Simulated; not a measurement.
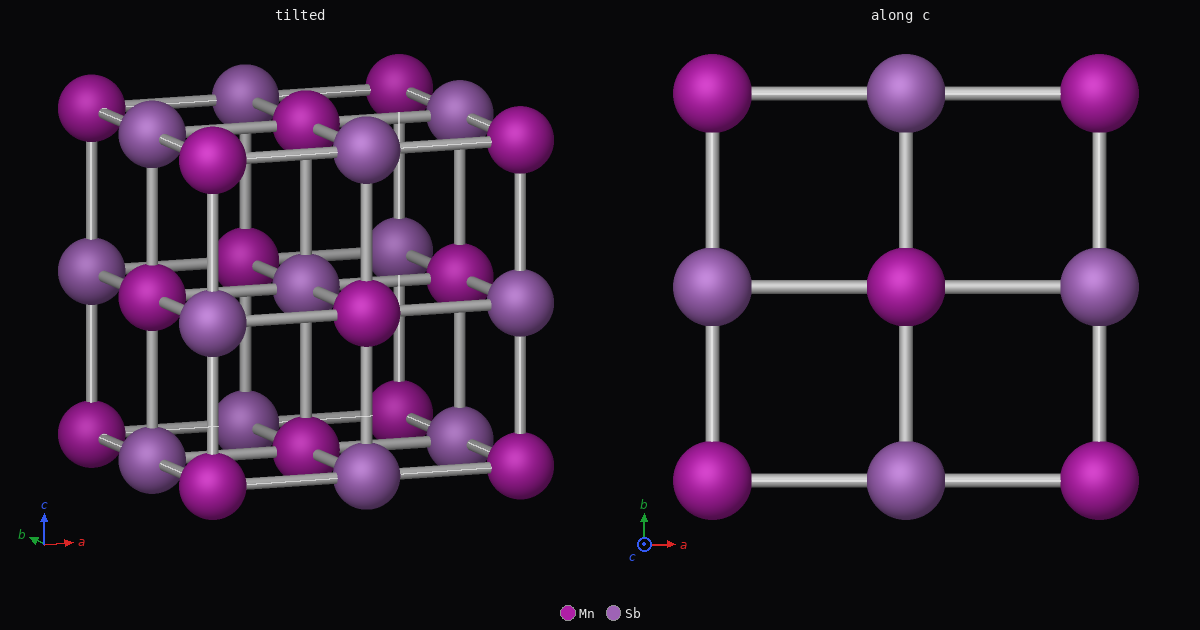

The figure gives a ball-and-stick picture of the atoms, viewed slightly off an axis and along the c axis. The parallelepiped is the conventional unit cell. Cell: a = 5.69 Å, b = 5.69 Å, c = 5.69 Å, α = 90.00°, β = 90.00°, γ = 90.00°.

The geometry is that of a generated cell, made by putting these elements into a known structure type (the compound may or may not exist in this form), without relaxation. It was run through an electronic-structure code as a DFT input.

What is this?

Answer. The stoichiometry is MnSb. It is face-centred cubic, space group Fm-3m (No. 225). Type of structure: rock salt (NaCl type). There are 8 atoms in the cell: 4 Mn, 4 Sb. Around each Mn lie six Sb in an octahedral arrangement at about 2.8 Å. About every Sb there are six Mn in an octahedral arrangement at about 2.8 Å. The bonds build a three-dimensional framework.

The calculation used DFT, PAW plane waves, r2SCAN, with a kinetic-energy cutoff of 500 eV, k-points about 0.19 Å⁻¹ apart, Fermi-Dirac smearing of 0.034 eV, no spin polarisation (a spin-restricted run, not always the ground state).

How large a gap does the method give, if there is one?

Answer. A metal: bands cross the Fermi level.

What net charge does each kind of atom have (Bader)?

Answer. Mn +0.50 e; Sb -0.50 e.

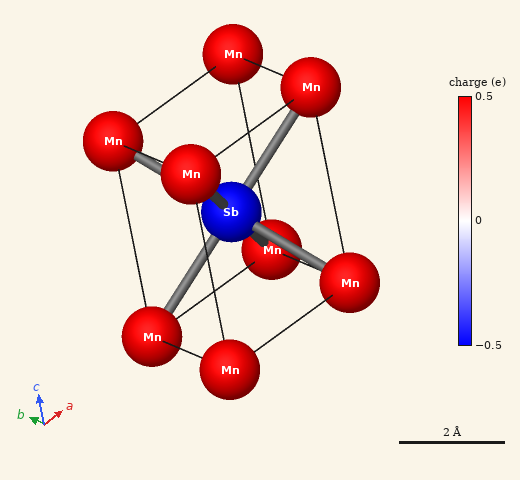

The atoms coloured by those charges. The run's cell of 2 atoms is drawn, so axes and origin can differ from the first picture.

Can this geometry be taken as optimised?

Answer. No. All forces vanish to within 0.01 eV/Å. The pressure is -17.4 GPa, so the cell would contract.

The run behind this (2 atoms in its input) needed 20 s on one thread (processor not recorded). The program was a development build.
